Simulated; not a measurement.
**K on Au(111): change of the work function**

Wanted: Δφ(θ) for K/Au(111), starting from the fcc site.

Main program and level: unnamed code; plane-wave DFT, PBE, built-in PAW.

## 1. Set-up

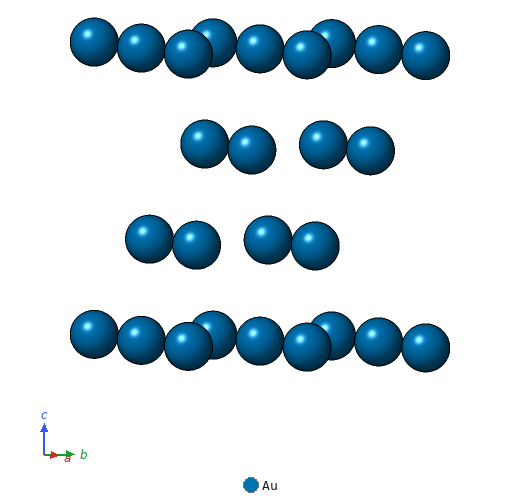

Start, viewed from the side, with the c axis up; gold blue. 2×2×1 cells are drawn. Some periodic images of atoms are drawn too.

The cell holds 4 atoms: 4 Au. Its edges and angles: a = 2.885 Å, b = 2.885 Å, c = 25.067 Å, α = 90.0°, β = 90.0°, γ = 60.0°. Vacuum lies along c.

## 2. The clean slab

The bare slab comes first, as the zero from which every change is counted. The two lowest layers are held at bulk places and the upper ones relax. The dipole correction removes the false field that a one-sided slab makes across the periodic vacuum, so each face gets a flat vacuum level of its own.

input.yaml reads:

```yaml
crystal:
  lattice:
    - [2.8849956672, 0.0, 0.0]
    - [1.4424978336, 2.4984795376, 0.0]
    - [0.0, 0.0, 25.0667672949]
  atoms:
    - { symbol: Au, position: [0.0, 0.0, 0.3590411118] }
    - { symbol: Au, position: [0.3333333333, 0.3333333333, 0.4530137039] }
    - { symbol: Au, position: [0.6666666667, 0.6666666667, 0.5469862961] }
    - { symbol: Au, position: [0.0, 0.0, 0.6409588882] }
kpoints:
  mp_grid: { grid: [12, 12, 1] }
hamiltonian:
  xc: pbe
scf:
  occupations: { method: fermi_dirac, width: 0.1 }
  convergence: { dr2_threshold: 1.0e-08 }
efield:
  axis: 3
  dipole_correction: true
  ramp_position: 0.97
  ramp_width: 0.06
relax:
  f_tol: 0.02
  max_steps: 60
  constraints: [{ sites: [0, 1] }]
output:
  write_potential: true
  write_density: true
  volumetric_format: npy
```

The run is started by

```sh
> dft run input.yaml --threads 4 --pin off --max-ram 12288MiB --backend cpu --events-out ev --progress --plain --runs-dir out
```

Numbers of over 12 decimals in the logs are rounded to 6 here.

The log of the run:

```text
Engine: dft, aarch64-unknown-linux-gnu
Pseudopotentials: kind: paw
Pseudopotential: Au, paw, valence charge 19, recommended cutoff 420 eV (normal), Au.paw
Functional definition: PBE
  parameter kappa = 0.804
  parameter beta = 0.066725
  exchange = pbe_x(kappa = kappa, mu = beta*pi^2/3)
  correlation = pbe_c(beta = beta)
Crystal: 4 atoms, lattice volume = 180.684 Å³
Basis set: ecut = 420 eV, 3551 PW (Γ), exchange–correlation on 40×40×360 points (8 copies of the dense FFT grid, shifted against one another)
Bands: 46, of which v1, the nominal top of the filled ones, is band 38 counted from 1 (37 counted from 0)
Symmetry: 6 space group operations
k-points: 19 of 144 (time reversal used)
Non-local potential: Au, projectors of the file, l = 0: 3, l = 1: 2, l = 2: 2, l = 3: 1
PAW form: soft (Blöchl's): semilocal exchange-correlation on the pseudo side does not see the compensation charge
PAW one-centre angular grid: Au, 590 points (default); XC on 64 Gauss nodes
Initial density: superposition of atomic densities (neutral atoms: chi_scale 0, normalization atom), corrected by the library's trained network
Initial wavefunctions: pseudopotential atomic-orbital guess
Functional: x = pbe(κ = 0.804, μ = 0.219515), c = pbe(β = 0.066725)
SCF iter   1: F=—  HF=-52596.643584 eV  |F-HF|=—  |Δ(HF+E_count)|=         —  Δρ=2.65e-3  dr2=1.90e-1  ethr=1.77e-3  p=0.000 e·Å  D=2.37e-14 V/Å  ΔV_dip=-0.00 eV  dr2_dipole=3.36e-8  V_vac-E_F(+/−)=4.66/4.66 eV  ⟨swp⟩=8.5  Hψ=3805  notcnv=0  defer=13
efield: sawtooth ramp at fractional position 0.9700 (set: `efield.ramp_position`, or a place that a band, a saddle search or an elastic batch's reference lends), width 0.0600; the density the first Hamiltonian is built on has a dipole p = 0.000 e·Å; the dipole correction subtracts the counter field D = 2.37e-14 V/Å, which shifts the + side's vacuum level by -0.00 eV against the − side's; the planar-averaged density in the ramp window peaks in size at 8.1e-6 e/Å³
preconditioner: auto → LDOS  [metal: Δε(μ)=0.172 eV  Ē_g=9.110 eV  σ=0.100 eV  W_gap=0.38  n_scr=18 (ndim 8)  ℏωp=18.3 eV  f_vac=0.579  D(μ)=1.84/eV (n_scr^D=10)  β→1.0]
SCF iter   2: F=—  HF=-52596.644384 eV  |F-HF|=—  |Δ(HF+E_count)|=   8.00e-4  Δρ=2.54e-3  dr2=2.99e-2  ethr=2.50e-4  p=-0.000 e·Å  D=-4.26e-5 V/Å  ΔV_dip=0.00 eV  dr2_dipole=1.07e-8  V_vac-E_F(+/−)=5.15/5.15 eV  ⟨swp⟩=2.2  Hψ=1469  notcnv=0  defer=30
SCF iter   3: F=—  HF=-52596.638979 eV  |F-HF|=—  |Δ(HF+E_count)|=   5.40e-3  Δρ=5.04e-4  dr2=1.80e-3  ethr=3.94e-5  p=-0.000 e·Å  D=-1.46e-5 V/Å  ΔV_dip=0.00 eV  dr2_dipole=1.41e-8  V_vac-E_F(+/−)=5.06/5.05 eV  ⟨swp⟩=2.0  Hψ=1309  notcnv=0  defer=30
SCF iter   4: F=—  HF=-52596.638909 eV  |F-HF|=—  |Δ(HF+E_count)|=   6.97e-5  Δρ=2.39e-4  dr2=4.64e-4  ethr=2.37e-6  p=-0.000 e·Å  D=-5.97e-6 V/Å  ΔV_dip=0.00 eV  dr2_dipole=7.06e-11  V_vac-E_F(+/−)=5.08/5.08 eV  ⟨swp⟩=2.3  Hψ=1444  notcnv=0  defer=30
SCF iter   5: F=—  HF=-52596.638859 eV  |F-HF|=—  |Δ(HF+E_count)|=   5.07e-5  Δρ=6.27e-5  dr2=1.28e-5  ethr=6.10e-7  p=-0.000 e·Å  D=-2.83e-6 V/Å  ΔV_dip=0.00 eV  dr2_dipole=2.71e-11  V_vac-E_F(+/−)=5.09/5.09 eV  ⟨swp⟩=2.1  Hψ=1264  notcnv=0  defer=30
SCF iter   6: F=—  HF=-52596.638839 eV  |F-HF|=—  |Δ(HF+E_count)|=   2.00e-5  Δρ=1.93e-5  dr2=5.65e-7  ethr=1.68e-8  p=-0.000 e·Å  D=-1.46e-6 V/Å  ΔV_dip=0.00 eV  dr2_dipole=6.15e-11  V_vac-E_F(+/−)=5.09/5.09 eV  ⟨swp⟩=3.1  Hψ=1629  notcnv=0  defer=30
SCF iter   7: F=—  HF=-52596.638889 eV  |F-HF|=—  |Δ(HF+E_count)|=   5.02e-5  Δρ=6.30e-6  dr2=5.33e-8  ethr=7.43e-10  p=-0.000 e·Å  D=-6.57e-7 V/Å  ΔV_dip=0.00 eV  dr2_dipole=1.61e-11  V_vac-E_F(+/−)=5.09/5.09 eV  ⟨swp⟩=2.0  Hψ=1292  notcnv=0  defer=30
SCF iter   8: F=-52596.638889 eV  HF=-52596.638889 eV  |F-HF|=8.66e-9  |Δ(HF+E_count)|=   2.57e-7  Δρ=1.33e-6  dr2=2.76e-9  ethr=1.32e-11  p=-0.000 e·Å  D=-9.20e-8 V/Å  ΔV_dip=0.00 eV  dr2_dipole=5.08e-13  V_vac-E_F(+/−)=5.09/5.09 eV  ⟨swp⟩=10.6  Hψ=6254  notcnv=0
SCF 1 converged in 8 iterations: F = -52596.638889 eV  dr2 = 2.76e-9
  greatest PAW one-centre occupation: 1.000 electrons in one spin orbital (limit 2), on the Au atom at site 0 (counted from 0), in its partial waves of l = 0
relax step   1: F+E_penalty+E_count = -52596.63888925 eV  Δ(F+E_penalty+E_count) = +0.000e0 eV  max|allowed force component| = 4.529e-1 eV/Å  Δτ_max = 0.0000 Å  (8 SCF iters, accepted)
Initial density: handed on by an earlier stage of this run
Initial wavefunctions: those handed on with the density
iter 1 solved again at ethr=6.60e-5 eV; its pass at ethr=3.10e-3 eV (dr2=5.02e-2 eV) is discarded
SCF iter   1: F=—  HF=-52596.690385 eV  |F-HF|=—  |Δ(HF+E_count)|=         —  Δρ=5.26e-3  dr2=5.37e-2  ethr=6.60e-5  p=0.000 e·Å  D=2.10e-6 V/Å  ΔV_dip=-0.00 eV  dr2_dipole=6.16e-4  V_vac-E_F(+/−)=5.11/5.11 eV  ⟨swp⟩=2.0  Hψ=3735  notcnv=0  defer=19
efield: sawtooth ramp at fractional position 0.9700 (set: `efield.ramp_position`, or a place that a band, a saddle search or an elastic batch's reference lends), width 0.0600; the density the first Hamiltonian is built on has a dipole p = 0.000 e·Å; the dipole correction subtracts the counter field D = 2.10e-6 V/Å, which shifts the + side's vacuum level by -0.00 eV against the − side's; the planar-averaged density in the ramp window peaks in size at 1.2e-5 e/Å³
preconditioner: auto → LDOS  [metal: Δε(μ)=0.042 eV  Ē_g=9.104 eV  σ=0.100 eV  W_gap=0.10  n_scr=18 (ndim 8)  ℏωp=18.3 eV  f_vac=0.572  D(μ)=2.06/eV (n_scr^D=10)  β→1.0]
SCF iter   2: F=—  HF=-52596.694783 eV  |F-HF|=—  |Δ(HF+E_count)|=   4.40e-3  Δρ=3.93e-3  dr2=9.20e-2  ethr=6.60e-5  p=0.004 e·Å  D=3.99e-3 V/Å  ΔV_dip=-0.10 eV  dr2_dipole=1.25e-2  V_vac-E_F(+/−)=4.99/5.09 eV  ⟨swp⟩=2.4  Hψ=1486  notcnv=0  defer=19
SCF iter   3: F=—  HF=-52596.676923 eV  |F-HF|=—  |Δ(HF+E_count)|=   1.79e-2  Δρ=6.43e-4  dr2=3.08e-3  ethr=6.60e-5  p=-0.002 e·Å  D=-1.74e-3 V/Å  ΔV_dip=0.04 eV  dr2_dipole=9.43e-4  V_vac-E_F(+/−)=5.14/5.10 eV  ⟨swp⟩=2.1  Hψ=1442  notcnv=0  defer=19
SCF iter   4: F=—  HF=-52596.676895 eV  |F-HF|=—  |Δ(HF+E_count)|=   2.77e-5  Δρ=3.74e-4  dr2=7.20e-4  ethr=4.05e-6  p=-0.002 e·Å  D=-2.42e-3 V/Å  ΔV_dip=0.06 eV  dr2_dipole=5.96e-5  V_vac-E_F(+/−)=5.15/5.09 eV  ⟨swp⟩=2.1  Hψ=1311  notcnv=0  defer=22
SCF iter   5: F=—  HF=-52596.676747 eV  |F-HF|=—  |Δ(HF+E_count)|=   1.48e-4  Δρ=7.00e-5  dr2=3.56e-5  ethr=9.47e-7  p=-0.003 e·Å  D=-3.00e-3 V/Å  ΔV_dip=0.08 eV  dr2_dipole=5.36e-6  V_vac-E_F(+/−)=5.17/5.09 eV  ⟨swp⟩=2.1  Hψ=1300  notcnv=0  defer=22
[...]
efield: sawtooth ramp at fractional position 0.9700 (set: `efield.ramp_position`, or a place that a band, a saddle search or an elastic batch's reference lends), width 0.0600; the density the first Hamiltonian is built on has a dipole p = -0.003 e·Å; the dipole correction subtracts the counter field D = -2.99e-3 V/Å, which shifts the + side's vacuum level by +0.08 eV against the − side's; the planar-averaged density in the ramp window peaks in size at 1.1e-5 e/Å³
preconditioner: auto → LDOS  [metal: Δε(μ)=0.030 eV  Ē_g=9.090 eV  σ=0.100 eV  W_gap=0.07  n_scr=18 (ndim 8)  ℏωp=18.3 eV  f_vac=0.571  D(μ)=2.08/eV (n_scr^D=10)  β→1.0]
SCF iter   2: F=—  HF=-52596.680202 eV  |F-HF|=—  |Δ(HF+E_count)|=   4.92e-5  Δρ=1.03e-3  dr2=4.91e-3  ethr=7.51e-6  p=-0.001 e·Å  D=-1.07e-3 V/Å  ΔV_dip=0.03 eV  dr2_dipole=1.07e-3  V_vac-E_F(+/−)=5.12/5.09 eV  ⟨swp⟩=2.3  Hψ=1669  notcnv=0  defer=32
SCF iter   3: F=—  HF=-52596.679210 eV  |F-HF|=—  |Δ(HF+E_count)|=   9.93e-4  Δρ=1.75e-4  dr2=8.20e-5  ethr=6.46e-6  p=-0.003 e·Å  D=-2.60e-3 V/Å  ΔV_dip=0.07 eV  dr2_dipole=9.63e-6  V_vac-E_F(+/−)=5.16/5.09 eV  ⟨swp⟩=2.0  Hψ=1319  notcnv=0  defer=32
SCF iter   4: F=—  HF=-52596.679208 eV  |F-HF|=—  |Δ(HF+E_count)|=   1.73e-6  Δρ=6.40e-5  dr2=1.93e-5  ethr=1.08e-7  p=-0.003 e·Å  D=-2.59e-3 V/Å  ΔV_dip=0.06 eV  dr2_dipole=7.14e-6  V_vac-E_F(+/−)=5.15/5.09 eV  ⟨swp⟩=3.1  Hψ=1610  notcnv=0  defer=32
SCF iter   5: F=—  HF=-52596.679204 eV  |F-HF|=—  |Δ(HF+E_count)|=   3.76e-6  Δρ=3.22e-5  dr2=5.79e-6  ethr=2.54e-8  p=-0.003 e·Å  D=-2.71e-3 V/Å  ΔV_dip=0.07 eV  dr2_dipole=1.92e-6  V_vac-E_F(+/−)=5.16/5.09 eV  ⟨swp⟩=2.3  Hψ=1097  notcnv=0  defer=32
SCF iter   6: F=—  HF=-52596.679242 eV  |F-HF|=—  |Δ(HF+E_count)|=   3.76e-5  Δρ=7.79e-6  dr2=3.31e-7  ethr=7.61e-9  p=-0.003 e·Å  D=-2.76e-3 V/Å  ΔV_dip=0.07 eV  dr2_dipole=1.30e-7  V_vac-E_F(+/−)=5.16/5.09 eV  ⟨swp⟩=2.6  Hψ=1366  notcnv=0  defer=32
SCF iter   7: F=-52596.679242 eV  HF=-52596.679242 eV  |F-HF|=2.74e-8  |Δ(HF+E_count)|=   1.19e-9  Δρ=2.02e-6  dr2=8.84e-9  ethr=1.32e-11  p=-0.003 e·Å  D=-2.78e-3 V/Å  ΔV_dip=0.07 eV  dr2_dipole=7.29e-10  V_vac-E_F(+/−)=5.16/5.09 eV  ⟨swp⟩=9.0  Hψ=6701  notcnv=0
SCF 3 converged in 7 iterations: F = -52596.679242 eV  dr2 = 8.84e-9
relax step   3: F+E_penalty+E_count = -52596.67924179 eV  Δ(F+E_penalty+E_count) = -2.442e-3 eV  max|allowed force component| = 3.338e-2 eV/Å  Δτ_max = 0.0445 Å  (7 SCF iters, accepted)
SCF iter   1: F=—  HF=-52596.679314 eV  |F-HF|=—  |Δ(HF+E_count)|=         —  Δρ=2.15e-4  dr2=1.30e-4  ethr=1.62e-6  p=-0.003 e·Å  D=-2.78e-3 V/Å  ΔV_dip=0.07 eV  dr2_dipole=2.24e-5  V_vac-E_F(+/−)=5.16/5.09 eV  ⟨swp⟩=3.0  Hψ=1833  notcnv=0  defer=33
efield: sawtooth ramp at fractional position 0.9700 (set: `efield.ramp_position`, or a place that a band, a saddle search or an elastic batch's reference lends), width 0.0600; the density the first Hamiltonian is built on has a dipole p = -0.003 e·Å; the dipole correction subtracts the counter field D = -2.78e-3 V/Å, which shifts the + side's vacuum level by +0.07 eV against the − side's; the planar-averaged density in the ramp window peaks in size at 1.2e-5 e/Å³
preconditioner: auto → LDOS  [metal: Δε(μ)=0.025 eV  Ē_g=9.092 eV  σ=0.100 eV  W_gap=0.06  n_scr=18 (ndim 8)  ℏωp=18.3 eV  f_vac=0.571  D(μ)=2.08/eV (n_scr^D=10)  β→1.0]
SCF iter   2: F=—  HF=-52596.679308 eV  |F-HF|=—  |Δ(HF+E_count)|=   5.60e-6  Δρ=1.39e-4  dr2=8.08e-5  ethr=1.71e-7  p=-0.003 e·Å  D=-3.01e-3 V/Å  ΔV_dip=0.08 eV  dr2_dipole=1.10e-5  V_vac-E_F(+/−)=5.17/5.09 eV  ⟨swp⟩=2.6  Hψ=1757  notcnv=0  defer=33
SCF iter   3: F=—  HF=-52596.679289 eV  |F-HF|=—  |Δ(HF+E_count)|=   1.93e-5  Δρ=2.59e-5  dr2=1.41e-6  ethr=1.06e-7  p=-0.003 e·Å  D=-2.83e-3 V/Å  ΔV_dip=0.07 eV  dr2_dipole=1.28e-7  V_vac-E_F(+/−)=5.16/5.09 eV  ⟨swp⟩=2.0  Hψ=1266  notcnv=0  defer=33
SCF iter   4: F=—  HF=-52596.679345 eV  |F-HF|=—  |Δ(HF+E_count)|=   5.59e-5  Δρ=7.47e-6  dr2=1.30e-7  ethr=1.86e-9  p=-0.003 e·Å  D=-2.85e-3 V/Å  ΔV_dip=0.07 eV  dr2_dipole=3.26e-9  V_vac-E_F(+/−)=5.16/5.09 eV  ⟨swp⟩=2.8  Hψ=1607  notcnv=0  defer=33
SCF iter   5: F=-52596.679345 eV  HF=-52596.679345 eV  |F-HF|=1.65e-8  |Δ(HF+E_count)|=   1.93e-9  Δρ=1.59e-6  dr2=5.86e-9  ethr=1.32e-11  p=-0.003 e·Å  D=-2.84e-3 V/Å  ΔV_dip=0.07 eV  dr2_dipole=1.52e-10  V_vac-E_F(+/−)=5.16/5.09 eV  ⟨swp⟩=8.5  Hψ=6506  notcnv=0
SCF 4 converged in 5 iterations: F = -52596.679345 eV  dr2 = 5.86e-9
relax step   4: F+E_penalty+E_count = -52596.67934504 eV  Δ(F+E_penalty+E_count) = -1.032e-4 eV  max|allowed force component| = 3.323e-4 eV/Å  Δτ_max = 0.0072 Å  (5 SCF iters, accepted)
NSCF: frozen V_eff on 19 k-points
the band table was solved once a step of the walk had ended and its energy, with any forces and stress, was formed, with the checks that follow a solve (4847 applications of the Hamiltonian). They found nothing against the state; the energy, forces and stress were not computed again (output.eigenvalues in the input reference)
WARN: The input density's exchange-correlation potential varies sharply where the density is thin. Do not read a vacuum level from v_tot or v_xc, or from such a field of the output density. On a cell that repeats whose density bears no net charge and no dipole along the vacuum's axis use v_es (v_loc + v_h of the components); under efield.dipole_correction with no amplitude use v_es + v_field, which holds any external [...]
SCF converged after 5 iterations
Free energy (F): -52596.679345 eV
Harris-Foulkes:  -52596.679345 eV  (|F-HF|=1.65e-8)
Internal energy: -52596.616976 eV  (E = F + TS)
E sigma→0 (E₀):  -52596.648161 eV
Entropy (-TS):   -0.062369 eV (-15.592 meV/atom)
Fermi energy:    4.576791 eV
Dipole field:    D = -0.002861 V/Å  (p = -0.002857 e·Å, saw-weighted, corrected)
Work function:   Φ+ = 5.1611 eV   Φ− = 5.0894 eV
Levels:          The Fermi level and band energies are counted from a zero that moves with the ramp; work functions are not
--- Per-component energies (eV) ---
  E_band       = -2028.269011
  E_kinetic    = 2417.174751
  E_local      = -123812.546977  (includes V_loc(G=0)·N_el)
  E_nonlocal   = 297.482364
  E_hartree    = 60807.442107
  E_xc         = -909.996381
  E_vxc        = -1098.008811  (∫ρ·V_xc dr)
  E_paw        = -38827.364876  (= ΣΔE_a)
  E_vpaw       = -1447.265215  (= ΣTr[D̂ρ^β])
  E_aug_tail   = 0.005791  (compensation charges beyond the density's cutoff)
  E_efield     = 0.000004  (sawtooth field / dipole correction)
  E_vefield    = 0.016683  (∫n·V_field dr)
  E_ewald      = 47431.186242
  E_smearing   = -0.062369  (= −TS)
  E_closure    = 0.000000  (closes the sum)
  Σ components = -52596.679345   (vs F -52596.679345, Δ=0.00e0)
--- Forces (eV/Å), atoms counted from 1 ---
  atom   1  Au    -0.00000000     0.00000000    -0.46100372
  atom   2  Au     0.00000000    -0.00000000     0.46099678
  atom   3  Au     0.00000000    -0.00000000    -0.00028478
  atom   4  Au     0.00000000    -0.00000000     0.00033228
  max |Σ_I F_I| component: 4.06e-5 eV/Å
--- Band table (eV; the first three rows and the last of 19) ---
  k-point 0: bands = [... 34 lower, 1.7691, 2.2535, 2.2535, 2.5120, 2.5120, 3.2454, 4.5875, 8.8871, ... 4 higher]
  k-point 1: bands = [... 34 lower, 1.7913, 1.9875, 2.2470, 2.3346, 2.5176, 3.6533, 5.1813, 8.9999, ... 4 higher]
  k-point 2: bands = [... 34 lower, 1.7371, 1.7451, 2.2250, 2.5297, 2.6213, 4.3338, 6.3960, 9.3547, ... 4 higher]
  k-point 18: bands = [... 34 lower, 2.3516, 2.3787, 7.4935, 7.5162, 7.5524, 8.1112, 9.4211, 9.4522, ... 4 higher]
--- Relaxed structure (4 steps of the walk, 4 accepted, 0 SCFs on fresh bases) ---
  F+E_penalty+E_count = -52596.67934504 eV   max|allowed force component| = 3.323e-4 eV/Å
  atoms:
    - { symbol: Au, position: [0.0, 0.0, 0.359041] }
    - { symbol: Au, position: [0.333333, 0.333333, 0.453014] }
    - { symbol: Au, position: [0.666667, 0.666667, 0.550234] }
    - { symbol: Au, position: [1.4451656389014542e-17, 0, 0.649948] }
```

Run time: 11 s. Hardware: 4 threads of Arm Neoverse V2, shared host; peak memory 0.51 GiB; 43 s of CPU time.

Step by step:

```tsv
step	energy less that of the first step (eV)	largest force component (eV/Å)
1	0.0000	0.4529
2	-0.0379	0.1601
3	-0.0404	0.0334
4	-0.0405	0.0003
```

Forces are held to the 6 operations that the run works with; a distortion that breaks them can't arise in this run.

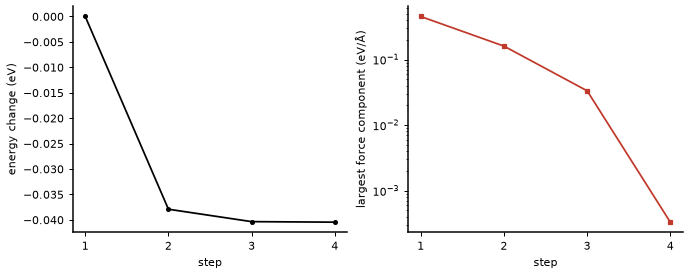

Energy and largest force along the relaxation.

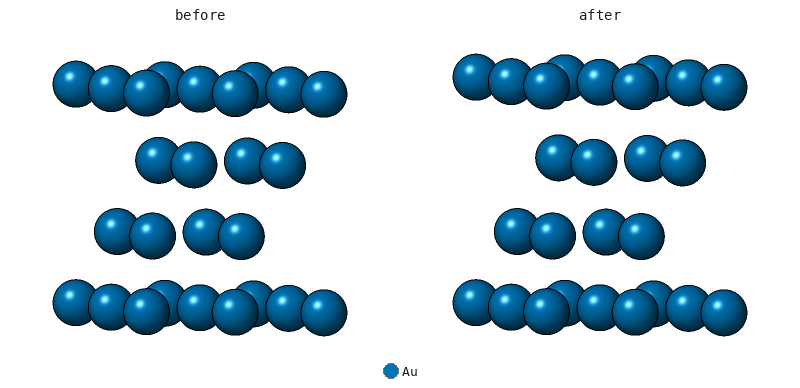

Before and after, at one scale.

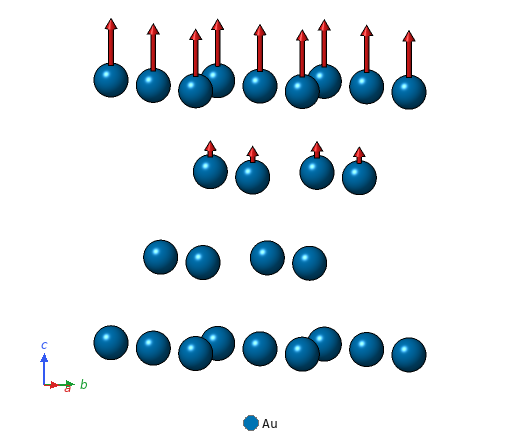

Displacements in the relaxation, exaggerated; the longest in the cell stands for 0.23 Å. 2×2×1 cells are drawn. Some periodic images of atoms are drawn too.

The atoms that moved most (Å):

```tsv
atom	dx	dy	dz	length
Au4	0.000	0.000	0.225	0.225
Au3	0.000	0.000	0.081	0.081
```

Final coordinates:

```xyz
4
Lattice="2.8850 0.0000 0.0000 1.4425 2.4985 0.0000 0.0000 0.0000 25.0668" Properties=species:S:1:pos:R:3
Au    0.0000    0.0000    9.0000
Au    1.4425    0.8328   11.3556
Au    2.8850    1.6657   13.7926
Au    0.0000    0.0000   16.2921
```

Numbers from this step:

| Property | Result |
| --- | --- |
| energy at zero smearing | -52596.6482 eV |
| work function, upper face | 5.161 eV |
| work function, lower face | 5.089 eV |
| dipole along the normal | -0.002857 e·Å |
| step between the vacuum levels | 0.07172 eV |

Running mean over 2.356 Å of the planar mean; the ramp of the sawtooth is left out. The electron's electrostatic potential energy less the Fermi level by z:

```tsv
z (Å)	electron's electrostatic potential energy less the Fermi level (eV)
4	5.09
6	5.03
8	-3.47
10	-8.66
12	-8.28
14	-8.47
16	-8.13
18	2.69
20	5.15
22	5.16
```

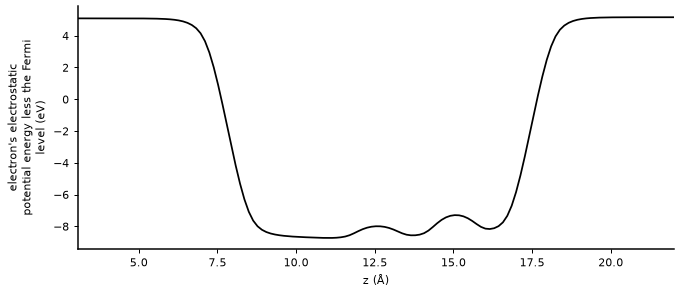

Electron's electrostatic potential energy less the Fermi level, plotted against z.

The relaxation took 4 steps and lowered the energy by 0.040 eV; the largest force on the free atoms ends at 3.3e-4 eV/Å.

The work function of the upper face is 5.16 eV.

(Part 1 of 5 ends here.)

[Logs are printed without paths, hosts, clocks, repeated set-up lines and the standing remarks that a program may print on its own settings, such as how far it seeks lower states.]

[Hosts, paths, dates, database ids (printed as entryN), source tags and the programs' standing remarks are cut or masked in the printed files.]

[Maps of the electrostatic potential energy from the program leave out the sawtooth potential of an applied field or a dipole correction, so their vacuum need not be flat; planar profiles and work functions include it.]
